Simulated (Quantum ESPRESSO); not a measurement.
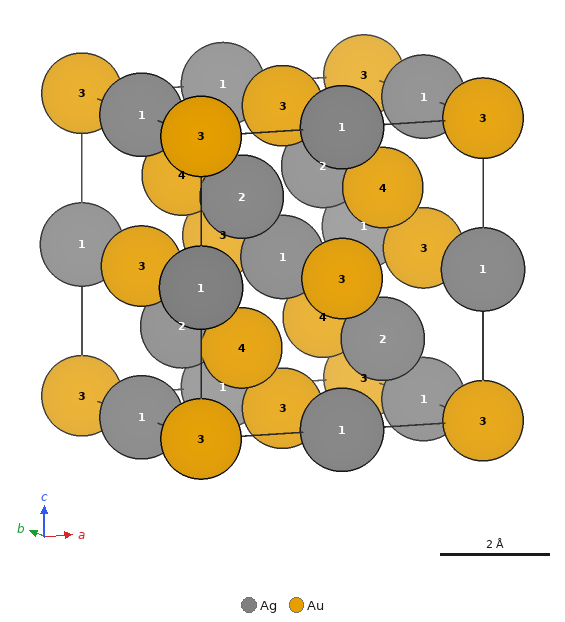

*The structure (spheres-only view of the cell 4 times as large as that of the calculation, set on its symmetry axes, seen slightly off an axis; atoms are numbered from 1 in the order of the input). An atom can appear more than once, as a periodic image.*

# Projected density-of-states run, with input and output: AgAu (part 1 of 2)

System: AgAu (Fd-3m, 4 atoms in the cell).
Method: Kohn-Sham DFT of a periodic cell, WC, GBRV 1.5 PBE, no spin polarisation (Quantum ESPRESSO 7.5).

The structure was made by a generator; it need not be a known phase.

**The input**
```
&CONTROL
  calculation = 'scf'
  prefix = 'pwscf'
  outdir = './tmp'
  pseudo_dir = './pseudo'
  tprnfor = .true.
  tstress = .true.
  disk_io = 'low'
/
&SYSTEM
  ibrav = 0
  nat = 4
  ntyp = 2
  ecutwfc = 45
  ecutrho = 360
  nbnd = 40
  input_dft = 'wc'
  occupations = 'smearing'
  smearing = 'mp'
  degauss = 0.00999582
/
&ELECTRONS
  conv_thr = 8d-10
  electron_maxstep = 120
  mixing_beta = 0.5
/
ATOMIC_SPECIES
Ag   107.8682 ag_pbe_v1.4.uspp.F.UPF
Au   196.9666 au_pbe_v1.uspp.F.UPF
CELL_PARAMETERS angstrom
   0.0000000000    2.8337071700    2.8337071700
   2.8337071700    0.0000000000    2.8337071700
   2.8337071700    2.8337071700    0.0000000000
ATOMIC_POSITIONS crystal
Ag     0.5000000000    0.5000000000    0.5000000000
Ag     0.7500000000    0.7500000000    0.7500000000
Au     0.0000000000    0.0000000000    0.0000000000
Au     0.2500000000    0.2500000000    0.2500000000
K_POINTS automatic
8 8 8 0 0 0
```

**File pp_density.in**
```
&INPUTPP
  prefix = 'pwscf'
  outdir = './tmp'
  filplot = 'density.dat'
  plot_num = 0
/
&PLOT
  nfile = 1
  filepp(1) = 'density.dat'
  iflag = 3
  output_format = 6
  fileout = 'density.cube'
/
```

**File pp_potential.in**
```
&INPUTPP
  prefix = 'pwscf'
  outdir = './tmp'
  filplot = 'potential.dat'
  plot_num = 11
/
&PLOT
  nfile = 1
  filepp(1) = 'potential.dat'
  iflag = 3
  output_format = 6
  fileout = 'potential.cube'
/
```

**File nscf.in**
```
&CONTROL
  calculation = 'nscf'
  prefix = 'pwscf'
  outdir = './tmp'
  pseudo_dir = './pseudo'
  disk_io = 'low'
/
&SYSTEM
  ibrav = 0
  nat = 4
  ntyp = 2
  ecutwfc = 45
  ecutrho = 360
  nbnd = 40
  input_dft = 'wc'
  occupations = 'tetrahedra_opt'
/
&ELECTRONS
  conv_thr = 1d-08
  electron_maxstep = 120
  mixing_beta = 0.5
/
ATOMIC_SPECIES
Ag   107.8682 ag_pbe_v1.4.uspp.F.UPF
Au   196.9666 au_pbe_v1.uspp.F.UPF
CELL_PARAMETERS angstrom
   0.0000000000    2.8337071700    2.8337071700
   2.8337071700    0.0000000000    2.8337071700
   2.8337071700    2.8337071700    0.0000000000
ATOMIC_POSITIONS crystal
Ag     0.5000000000    0.5000000000    0.5000000000
Ag     0.7500000000    0.7500000000    0.7500000000
Au     0.0000000000    0.0000000000    0.0000000000
Au     0.2500000000    0.2500000000    0.2500000000
K_POINTS automatic
12 12 12 0 0 0
```

**File projwfc.in**
```
&PROJWFC
  prefix = 'pwscf'
  outdir = './tmp'
  filpdos = 'p'
  Emin = 13
  Emax = 38
  DeltaE = 0.05
/
```

Hardware: 1 thread of AMD EPYC (Zen 5), 16 GiB of memory available, shared host.

Command:
```bash
OMP_NUM_THREADS=1 pw.x -in pw.in > pw.out
OMP_NUM_THREADS=1 pp.x -in pp_density.in > pp_density.out
OMP_NUM_THREADS=1 pp.x -in pp_potential.in > pp_potential.out
OMP_NUM_THREADS=1 pw.x -in nscf.in > nscf.out
OMP_NUM_THREADS=1 projwfc.x -in projwfc.in > projwfc.out
```

**Output**
```
This program is part of the open-source Quantum ESPRESSO suite
     for quantum simulation of materials; please cite
         "P. Giannozzi et al., J. Phys.:Condens. Matter 21 395502 (2009);
         "P. Giannozzi et al., J. Phys.:Condens. Matter 29 465901 (2017);
         "P. Giannozzi et al., J. Chem. Phys. 152 154105 (2020);
          URL
     in publications or presentations arising from this work. More details at

     IMPORTANT: XC functional enforced from input :
     Exchange-correlation= WC
                           (   1   4  11   4   0   0   0)
     Any further DFT definition will be discarded
     Please, verify this is what you really want

     Message from routine setup:
     using ibrav=0 with symmetry is DISCOURAGED, use correct ibrav instead

     G-vector sticks info
     --------------------
     sticks:   dense  smooth     PW     G-vecs:    dense   smooth      PW
     Sum        1417     703    211                35557    12387    2109

     Using Slab Decomposition

     bravais-lattice index     =            0
     lattice parameter (alat)  =       7.5730  a.u.
     unit-cell volume          =     307.1083 (a.u.)^3
     number of atoms/cell      =            4
     number of atomic types    =            2
     number of electrons       =        60.00
     number of Kohn-Sham states=           40
     kinetic-energy cutoff     =      45.0000  Ry
     charge density cutoff     =     360.0000  Ry
     scf convergence threshold =      8.0E-10
     mixing beta               =       0.5000
     number of iterations used =            8  plain     mixing
     Exchange-correlation= WC
                           (   1   4  11   4   0   0   0)

     celldm(1)=   7.573015  celldm(2)=   0.000000  celldm(3)=   0.000000
     celldm(4)=   0.000000  celldm(5)=   0.000000  celldm(6)=   0.000000

     crystal axes: (cart. coord. in units of alat)
               a(1) = (   0.000000   0.707107   0.707107 )
               a(2) = (   0.707107   0.000000   0.707107 )
               a(3) = (   0.707107   0.707107   0.000000 )

     reciprocal axes: (cart. coord. in units 2 pi/alat)
               b(1) = ( -0.707107  0.707107  0.707107 )
               b(2) = (  0.707107 -0.707107  0.707107 )
               b(3) = (  0.707107  0.707107 -0.707107 )

     PseudoPot. # 1 for Ag read from file:
     ag_pbe_v1.4.uspp.F.UPF
     Pseudo is Ultrasoft + core correction, Zval = 19.0
     Generated by new atomic code, or converted to UPF format
     Using radial grid of  887 points,  6 beta functions with:
                l(1) =   0
                l(2) =   0
                l(3) =   1
                l(4) =   1
                l(5) =   2
                l(6) =   2
     Q(r) pseudized with  6 coefficients,  rinner =    1.300   1.300   1.300
                                                       1.300   1.300

     PseudoPot. # 2 for Au read from file:
     au_pbe_v1.uspp.F.UPF
     Pseudo is Ultrasoft + core correction, Zval = 11.0
     Generated by new atomic code, or converted to UPF format
     Using radial grid of  985 points,  7 beta functions with:
                l(1) =   0
                l(2) =   0
                l(3) =   1
                l(4) =   1
                l(5) =   2
                l(6) =   2
                l(7) =   3
     Q(r) pseudized with  6 coefficients,  rinner =    1.900   1.900   1.900
                                                       1.900   1.900   1.900
                                                       1.900

     atomic species   valence    mass     pseudopotential
     Ag               19.00   107.86820     Ag( 1.00)
     Au               11.00   196.96660     Au( 1.00)

     48 Sym. Ops., with inversion, found (24 have fractional translation)

   Cartesian axes

     site n.     atom                  positions (alat units)
         1        Ag     tau(   1) = (   0.7071068   0.7071068   0.7071068  )
         2        Ag     tau(   2) = (   1.0606602   1.0606602   1.0606602  )
         3        Au     tau(   3) = (   0.0000000   0.0000000   0.0000000  )
         4        Au     tau(   4) = (   0.3535534   0.3535534   0.3535534  )

     number of k points=    29  Methfessel-Paxton smearing, width (Ry)=  0.0100
                       cart. coord. in units 2pi/alat
        k(    1) = (   0.0000000   0.0000000   0.0000000), wk =   0.0039062
        k(    2) = (   0.0883883   0.0883883  -0.0883883), wk =   0.0312500
        k(    3) = (   0.1767767   0.1767767  -0.1767767), wk =   0.0312500
        k(    4) = (   0.2651650   0.2651650  -0.2651650), wk =   0.0312500
        k(    5) = (  -0.3535534  -0.3535534   0.3535534), wk =   0.0156250
        k(    6) = (   0.1767767   0.0000000   0.0000000), wk =   0.0234375
        k(    7) = (   0.2651650   0.0883883  -0.0883883), wk =   0.0937500
        k(    8) = (   0.3535534   0.1767767  -0.1767767), wk =   0.0937500
        k(    9) = (  -0.2651650  -0.4419417   0.4419417), wk =   0.0937500
        k(   10) = (  -0.1767767  -0.3535534   0.3535534), wk =   0.0937500
        k(   11) = (  -0.0883883  -0.2651650   0.2651650), wk =   0.0937500
        k(   12) = (   0.0000000  -0.1767767   0.1767767), wk =   0.0468750
        k(   13) = (   0.3535534   0.0000000   0.0000000), wk =   0.0234375
        k(   14) = (   0.4419417   0.0883883  -0.0883883), wk =   0.0937500
        k(   15) = (  -0.1767767  -0.5303301   0.5303301), wk =   0.0937500
        k(   16) = (  -0.0883883  -0.4419417   0.4419417), wk =   0.0937500
        k(   17) = (   0.0000000  -0.3535534   0.3535534), wk =   0.0468750
        k(   18) = (   0.5303301  -0.0000000   0.0000000), wk =   0.0234375
        k(   19) = (  -0.0883883  -0.6187184   0.6187184), wk =   0.0937500
        k(   20) = (   0.0000000  -0.5303301   0.5303301), wk =   0.0468750
        k(   21) = (  -0.7071068   0.0000000   0.0000000), wk =   0.0117188
        k(   22) = (   0.3535534   0.1767767   0.0000000), wk =   0.0937500
        k(   23) = (  -0.2651650  -0.4419417   0.6187184), wk =   0.1875000
        k(   24) = (  -0.1767767  -0.3535534   0.5303301), wk =   0.0937500
        k(   25) = (  -0.1767767  -0.5303301   0.7071068), wk =   0.0937500
        k(   26) = (  -0.0883883  -0.4419417   0.6187184), wk =   0.1875000
        k(   27) = (   0.0000000  -0.3535534   0.5303301), wk =   0.0937500
        k(   28) = (  -0.7071068   0.1767767  -0.0000000), wk =   0.0468750
        k(   29) = (  -0.7071068   0.3535534   0.0000000), wk =   0.0234375

     Dense  grid:    35557 G-vectors     FFT dimensions: (  48,  48,  48)

     Smooth grid:    12387 G-vectors     FFT dimensions: (  36,  36,  36)

     Check: negative core charge=   -0.000001

     Initial potential from superposition of free atoms

     starting charge      58.9997, renormalised to      60.0000
     Starting wfcs are   44 randomized atomic wfcs

     Self-consistent Calculation

     iteration #  1     ecut=    45.00 Ry     beta= 0.50
     Davidson diagonalization with overlap
     ethr =  1.00E-02,  avg # of iterations =  4.7

     total energy              =    -819.69425286 Ry
     estimated scf accuracy    <       1.23530179 Ry

     iteration #  2     ecut=    45.00 Ry     beta= 0.50
     Davidson diagonalization with overlap
     ethr =  2.06E-03,  avg # of iterations =  2.0

     total energy              =    -820.01056752 Ry
     estimated scf accuracy    <       0.33634505 Ry

     iteration #  3     ecut=    45.00 Ry     beta= 0.50
     Davidson diagonalization with overlap
     ethr =  5.61E-04,  avg # of iterations =  2.2

     total energy              =    -820.09093413 Ry
     estimated scf accuracy    <       0.01828162 Ry

     iteration #  4     ecut=    45.00 Ry     beta= 0.50
     Davidson diagonalization with overlap
     ethr =  3.05E-05,  avg # of iterations =  3.9

     total energy              =    -820.09416291 Ry
     estimated scf accuracy    <       0.00103590 Ry

     iteration #  5     ecut=    45.00 Ry     beta= 0.50
     Davidson diagonalization with overlap
     ethr =  1.73E-06,  avg # of iterations =  6.0

     total energy              =    -820.09426754 Ry
     estimated scf accuracy    <       0.00003728 Ry

     iteration #  6     ecut=    45.00 Ry     beta= 0.50
     Davidson diagonalization with overlap
     ethr =  6.21E-08,  avg # of iterations =  2.8

     total energy              =    -820.09427893 Ry
     estimated scf accuracy    <       0.00000309 Ry

     iteration #  7     ecut=    45.00 Ry     beta= 0.50
     Davidson diagonalization with overlap
     ethr =  5.14E-09,  avg # of iterations =  2.5

     total energy              =    -820.09427985 Ry
     estimated scf accuracy    <       0.00000026 Ry

     iteration #  8     ecut=    45.00 Ry     beta= 0.50
     Davidson diagonalization with overlap
     ethr =  4.35E-10,  avg # of iterations =  2.6

     total energy              =    -820.09427992 Ry
     estimated scf accuracy    <          6.8E-09 Ry

     iteration #  9     ecut=    45.00 Ry     beta= 0.50
     Davidson diagonalization with overlap
     ethr =  1.14E-11,  avg # of iterations =  3.4

     total energy              =    -820.09427993 Ry
     estimated scf accuracy    <          9.9E-10 Ry

     iteration # 10     ecut=    45.00 Ry     beta= 0.50
     Davidson diagonalization with overlap
     ethr =  1.65E-12,  avg # of iterations =  2.4

     End of self-consistent calculation

          k = 0.0000 0.0000 0.0000 (  1471 PWs)   bands (ev):

   -65.7800 -65.6683 -29.4280 -29.4280 -29.4280 -29.1521 -29.1521 -29.1521
    14.5391  16.8614  16.8614  19.4901  19.4901  19.4901  19.5104  19.5104
    19.5104  20.3648  20.3648  20.3648  23.1234  23.1234  23.9096  23.9096
    24.3074  24.3074  25.4037  25.4037  25.4037  34.0665  34.2875  35.3173
    35.3173  35.3173  36.8580  36.8580  36.8580  36.9484  36.9484  36.9484

          k = 0.0884 0.0884-0.0884 (  1534 PWs)   bands (ev):

   -65.7768 -65.6715 -29.4328 -29.4328 -29.4267 -29.1548 -29.1480 -29.1480
    14.8309  17.0459  17.0459  18.7005  19.1356  19.1356  19.8761  19.8761
    20.1159  20.2831  20.2831  20.6505  23.0760  23.0760  23.8679  23.8679
    24.2212  24.2212  24.5577  25.2829  25.2829  33.1603  34.2090  35.3699
    35.3960  35.3960  35.7549  35.7549  35.8306  38.3250  38.3250  39.9166

          k = 0.1768 0.1768-0.1768 (  1558 PWs)   bands (ev):

   -65.7683 -65.6800 -29.4428 -29.4428 -29.4224 -29.1605 -29.1381 -29.1381
    15.6349  17.5706  17.5706  18.2094  18.9242  18.9242  19.9962  19.9962
    20.0889  20.0889  20.0919  21.5372  22.6837  23.0098  23.0098  23.7537
    23.7537  24.0184  24.0184  24.9886  24.9886  30.5249  34.3628  34.9180
    34.9180  35.3783  35.6970  35.6970  37.6331  39.8569  39.8569  43.3440

          k = 0.2652 0.2652-0.2652 (  1570 PWs)   bands (ev):

   -65.7576 -65.6907 -29.4522 -29.4522 -29.4183 -29.1655 -29.1286 -29.1286
    16.7451  18.3257  18.3406  18.3406  18.9335  18.9335  19.4188  19.6243
    19.6243  19.8512  19.8512  20.7296  23.0202  23.0202  23.0391  23.6441
    23.6441  23.8282  23.8282  24.6628  24.6628  27.7847  34.5895  34.6354
    34.6354  35.2517  35.8174  35.8174  40.7764  41.4558  41.4558  45.2517

          k =-0.3536-0.3536 0.3536 (  1538 PWs)   bands (ev):

   -65.7520 -65.6963 -29.4557 -29.4557 -29.4163 -29.1672 -29.1247 -29.1247
    17.5885  18.6660  19.0455  19.0778  19.0778  19.0897  19.0897  19.2918
    19.2918  19.3340  19.3340  19.3790  23.0492  23.0492  23.6228  23.6228
    23.7494  23.7494  24.5031  24.5031  24.7621  25.6203  34.6050  34.6050
    34.7408  35.1202  35.8270  35.8270  42.6229  42.6229  44.2005  44.2005

          k = 0.1768 0.0000 0.0000 (  1547 PWs)   bands (ev):

   -65.7757 -65.6726 -29.4377 -29.4377 -29.4185 -29.1636 -29.1431 -29.1431
    14.9286  17.0551  17.1543  18.8916  18.8916  19.0245  19.0590  20.3693
    20.3693  20.5124  20.5124  20.5179  22.8867  23.1854  23.8157  23.8977
    24.1864  24.2341  24.7977  24.7977  25.1906  33.4029  34.1290  34.1290
    34.2429  34.3627  36.3704  36.3704  38.1752  38.2525  39.3030  39.3030

          k = 0.2652 0.0884-0.0884 (  1552 PWs)   bands (ev):

   -65.7688 -65.6795 -29.4479 -29.4477 -29.4084 -29.1745 -29.1330 -29.1328
    15.5565  17.4135  17.5991  18.2671  18.6279  18.7365  19.1689  20.1406
    20.2753  20.8889  20.9648  21.1572  22.6609  23.1802  23.3428  23.6768
    23.8496  24.0165  24.1359  24.3353  25.2294  31.3290  32.6946  32.9713
    34.3506  35.6390  37.1194  37.3119  37.9763  39.8364  40.3351  42.0545

          k = 0.3536 0.1768-0.1768 (  1575 PWs)   bands (ev):

   -65.7583 -65.6900 -29.4602 -29.4568 -29.3991 -29.1841 -29.1238 -29.1216
    16.5169  18.0299  18.0754  18.2919  18.3501  18.7442  19.2756  19.8141
    19.9355  20.6780  20.8305  21.4257  22.4333  22.6229  23.1143  23.4154
    23.5328  23.8595  23.9856  24.3763  25.1028  28.5906  32.1546  32.4399
    34.5231  36.7916  37.8551  37.9355  38.2547  41.4117  42.0608  45.1707

          k =-0.2652-0.4419 0.4419 (  1557 PWs)   bands (ev):

   -65.7499 -65.6984 -29.4687 -29.4599 -29.3936 -29.1889 -29.1205 -29.1132
    17.3708  18.1223  18.3904  18.7221  18.9004  18.9344  19.3798  19.5079
    19.6264  20.0029  20.0805  20.2356  22.7745  23.0079  23.1436  23.2377
    23.7583  23.8406  24.3567  24.7880  24.7923  26.0339  31.8381  32.5288
    34.6945  36.3726  37.9754  38.2264  40.8664  42.4881  43.3574  44.0056

          k =-0.1768-0.3536 0.3536 (  1565 PWs)   bands (ev):

   -65.7520 -65.6963 -29.4693 -29.4559 -29.3964 -29.1861 -29.1249 -29.1127
    17.0920  18.2088  18.3188  18.4266  19.0113  19.1172  19.2795  19.3999
    19.8634  20.0706  20.2533  20.3115  22.9045  22.9650  23.1016  23.2235
    23.6002  23.7419  23.9495  24.4277  25.2398  26.9009  31.6968  33.0431
    34.8060  35.8907  37.6274  38.5542  40.5753  41.5536  43.4623  44.4591

          k =-0.0884-0.2652 0.2652 (  1566 PWs)   bands (ev):

   -65.7621 -65.6862 -29.4608 -29.4464 -29.4063 -29.1762 -29.1347 -29.1208
    16.1532  17.7456  18.1111  18.1425  18.3675  19.1026  19.4475  19.7441
    20.2126  20.4058  20.6077  21.9785  22.0299  22.8235  23.0643  23.4369
    23.4752  23.8869  23.9799  24.1980  25.5247  29.6156  31.8757  33.7589
    34.8396  35.6157  37.3810  37.4929  38.6534  39.5852  42.3561  44.3734

          k = 0.0000-0.1768 0.1768 (  1552 PWs)   bands (ev):

   -65.7718 -65.6765 -29.4463 -29.4367 -29.4181 -29.1640 -29.1444 -29.1347
    15.2890  17.2707  17.4096  18.4812  18.4991  19.3502  19.3768  20.0652
    20.3591  20.4491  20.4660  21.0001  22.8966  23.1150  23.7291  23.7821
    23.8461  24.1041  24.1879  24.2650  25.5481  32.3211  32.5393  34.5483
    34.9237  35.5806  35.6562  37.2704  37.5205  37.6893  41.0441  41.0855

          k = 0.3536 0.0000 0.0000 (  1587 PWs)   bands (ev):

   -65.7636 -65.6847 -29.4576 -29.4576 -29.3894 -29.1952 -29.1228 -29.1228
    15.9893  17.6238  17.8757  18.0447  18.1054  18.6047  18.6047  20.4543
    20.4543  20.9695  21.9317  21.9317  22.1174  23.2371  23.5467  23.5467
    23.5926  23.8709  24.0037  24.1849  24.6363  30.5650  31.2961  31.2961
    34.4267  34.4768  38.9062  38.9062  40.8434  40.8434  41.0720  41.1361

          k = 0.4419 0.0884-0.0884 (  1571 PWs)   bands (ev):

   -65.7540 -65.6943 -29.4690 -29.4663 -29.3705 -29.2136 -29.1137 -29.1115
    16.7168  17.5935  17.7670  18.1154  18.4117  18.5904  18.7307  20.2510
    20.3068  21.8141  21.8423  22.0454  22.2136  22.4605  22.9093  23.1502
    23.4066  23.8778  24.2662  24.3045  24.6612  28.9432  29.6145  30.2563
    34.6388  35.7231  39.5453  40.1379  40.3722  41.3601  43.0773  43.7320

          k =-0.1768-0.5303 0.5303 (  1572 PWs)   bands (ev):
```

The Quantum ESPRESSO run behind this (4 atoms in its input) took 55 s of wall time on one thread of AMD EPYC 9R45 (Zen 5). The machine was shared with other jobs.
